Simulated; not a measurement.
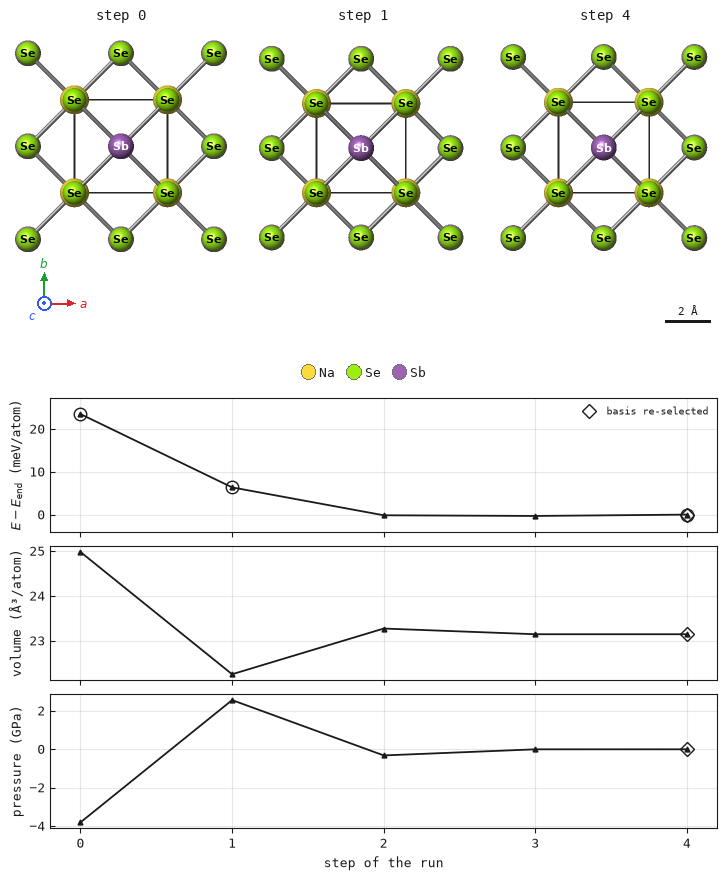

Frames of a relaxation of crystalline NaSbSe2 (a generated structure, set up in P4/mmm), marked on the history of the run. Style: ball-and-stick. Shown: the cell of the calculation, along the c axis.

Level of theory: DFT, LDA, plane waves, PAW. Set-up: plane-wave cutoff 420 eV; k-point mesh 6 × 6 × 4; occupations fermi dirac; smearing width 0.02 eV; no spin polarisation; cell and atoms relaxed; force threshold 0.005 eV/Å.

Q: What happens along the run?

A: The energy falls by 23.5 meV per atom in 3 accepted moves (4 points after the start). All forces vanish by symmetry, so only the cell relaxes. Pressure: −3.81 GPa at the start and −0.01 GPa at the end. At 1 point the geometry stayed and the basis and grid were re-selected for the new cell (energy shift of 0.3 meV per atom at most each time). The atoms keep their places relative to the cell (all moves are under 0.005 Å). Cell: a = b 4.184 → 4.074 Å (−2.6 %), c 5.706 → 5.577 Å (−2.3 %). Volume −7.3 %. Near-neighbour distances that change, for instance: Na–Se 2.959 → 2.881 Å, Sb–Se 2.959 → 2.881 Å, Na–Se 2.853 → 2.788 Å, Sb–Se 2.853 → 2.788 Å. The space group stays P4/mmm (No. 123). The run took 11 s on 2 threads of Arm Neoverse V2 (shared host), peak memory 0.41 GiB. Energy changes below include the shifts from bases selected anew. From step 0 to 1: volume −10.9 %, energy −17.1 meV per atom. From step 1 to 4: volume +4.0 %, energy −6.4 meV per atom.

```json
{"step": "0", "E − E(0), meV/atom": "0.00", "pressure, GPa": "-3.81", "volume, Å³/atom": "24.978", "note": ""}
{"step": "1", "E − E(0), meV/atom": "-17.10", "pressure, GPa": "2.55", "volume, Å³/atom": "22.250", "note": ""}
{"step": "2", "E − E(0), meV/atom": "-23.61", "pressure, GPa": "-0.33", "volume, Å³/atom": "23.270", "note": ""}
{"step": "3", "E − E(0), meV/atom": "-23.76", "pressure, GPa": "-0.01", "volume, Å³/atom": "23.143", "note": ""}
{"step": "4", "E − E(0), meV/atom": "-23.45", "pressure, GPa": "-0.01", "volume, Å³/atom": "23.143", "note": "same geometry, new basis"}
```
